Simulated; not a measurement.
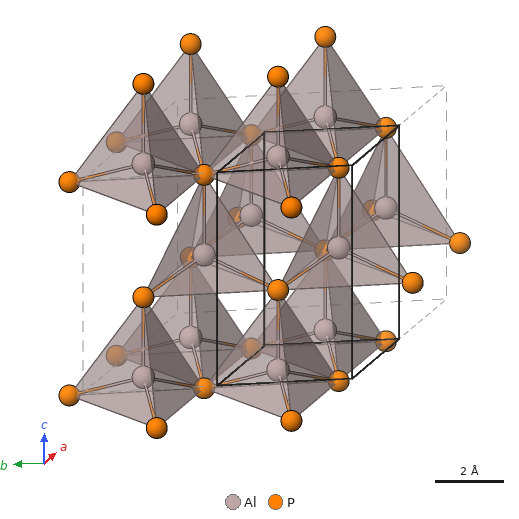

View from a general direction, drawn as a polyhedral model. The solid frame is a single conventional unit cell within a 2×2×1 block. Some neighbours outside the box are added.

AlP, space group P6_3mc (No. 186), a = 4.02 Å, b = 4.02 Å, c = 6.61 Å, α = 90.00°, β = 90.00°, γ = 120.00°.

Computational set-up: unnamed code, DFT, r2SCAN, plane waves, PAW, a cutoff energy of 500 eV, a 6×6×4 grid in reciprocal space, no spin polarisation.

### Does it come out as a metal, or with a gap?

A semiconductor at this level, with a gap of 2.36 eV, indirect; the smallest direct gap is 2.49 eV.

### How large is ε∞?

ε∞ averages 7.6.

The structure was taken from a structure type filled with these elements by a generator (whether the compound takes this form wasn't checked). The cell was then strained or its atoms displaced on purpose. A calculation with the program used it as input.

Cost: the run behind this (4 atoms in its input) took 67 s on 2 threads of AMD EPYC 7R13 (Zen 3), with a peak memory of 1.2 GiB. The host was shared, and the program was a development build.
